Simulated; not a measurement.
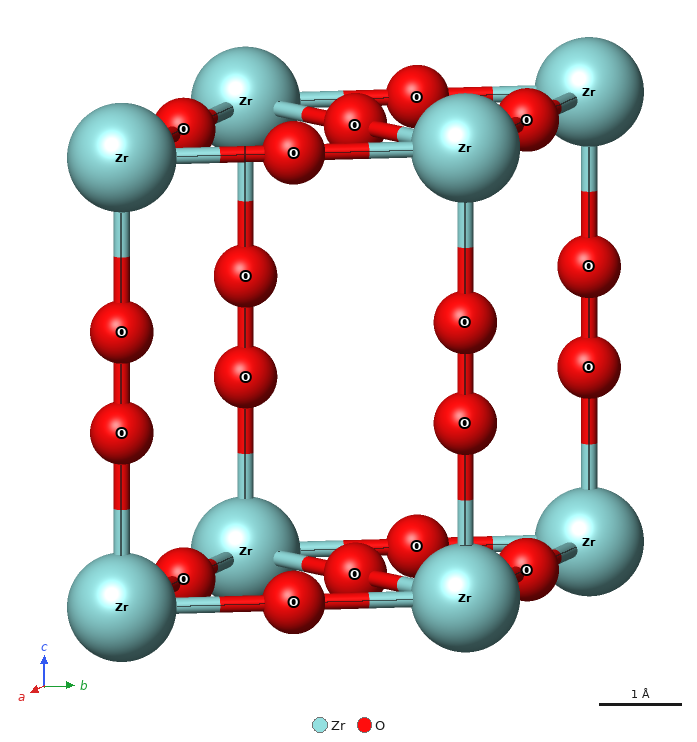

Structure drawing (ball-and-stick), viewed slightly off an axis. The conventional unit cell is drawn as a box. Cell: a = 4.29 Å, b = 4.29 Å, c = 5.63 Å, α = 90.00°, β = 90.00°, γ = 120.00°.

Provenance: a random cell made by a generator, so it need not be a real form of the compound. Earlier steps of the study may have refined or changed the cell and positions. A calculation with the program used it as input.

What structure is drawn here?

It has the composition ZrO5. It is primitive hexagonal, space group P6/mmm (No. 191). The cell has 6 atoms, namely 1 Zr, 5 O. The neighbours of Zr are eight O at about 2.1 Å. O takes two kinds of site: 3f with two Zr in a linear arrangement at about 2.1 Å; 2e with one Zr and one O in a nearly linear arrangement (about 2.2 Å to Zr, 1.3 Å to O). The bonds build a three-dimensional framework.

Setup: DFT PBE, scalar-relativistic, plane waves, PAW; a 420 eV plane-wave basis, 12×12×8 k-mesh, Gaussian smearing of 0.1 eV, collinear spins.

Which atoms carry magnetic moments in this run, and how do they order?

The state reached is ferromagnetic. Sizes: O 0.3 μB; net moment 1.3 μB in the run's cell of 6 atoms.

What is the electronic character?

No gap: in this calculation bands cross the Fermi level.

What charge does Bader's analysis assign to each element?

Zr +2.62 e; O -0.69 to -0.27 e.

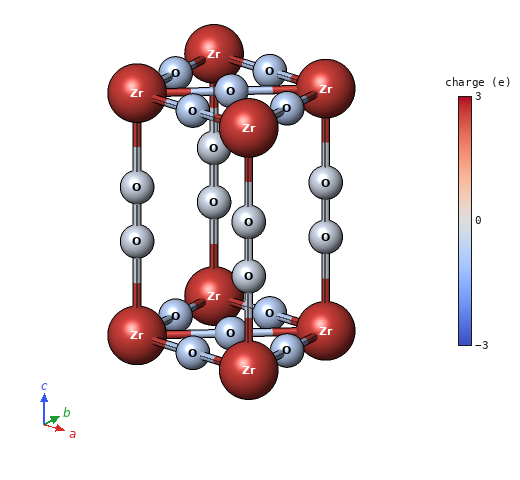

The atoms coloured by those charges. The run's cell of 6 atoms is drawn.

Can this geometry be taken as optimised?

Yes. All forces vanish to within 0.01 eV/Å. The pressure is 0.0 GPa, close to zero.

Cost: the run behind this (6 atoms in its input, 2 SCF iterations) needed 2.1 min of wall time on one thread of Arm Neoverse V1, with a peak memory of 0.67 GiB. Command: `dft run input.yaml --threads 1 --pin off --max-ram 2560MiB --backend cpu --events-out ev --progress --plain --runs-dir out`. The host was shared, and the program was a development build.
